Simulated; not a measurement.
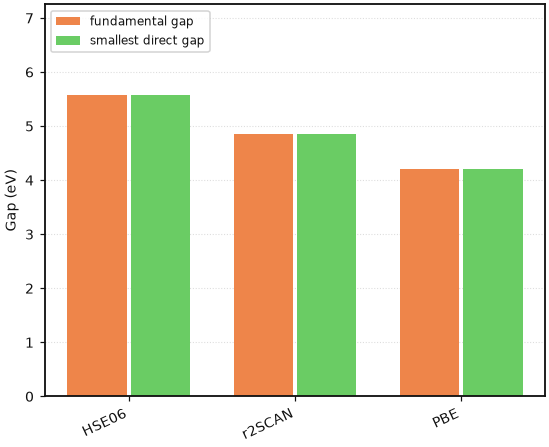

Gaps of AlN, space group P2_1, 4 atoms in the cell, wurtzite type, shear (xy) strain −5.0%, at several levels of theory on one cell (plane waves and PAW; edges over the mesh and the special points).

### How does the gap depend on the level, and does its kind change?

In rising order: PBE 4.21 eV, r2SCAN 4.86 eV and HSE06 5.58 eV. It is direct at every level.

Timing: 3 timed runs behind this (inputs of 4 atoms) took 12 s to 1.9 min of wall time each, on 4 threads of Intel Xeon at 2.5 GHz (Skylake/Cascade Lake). The hosts were shared, so the times are rough. The program was a development build.
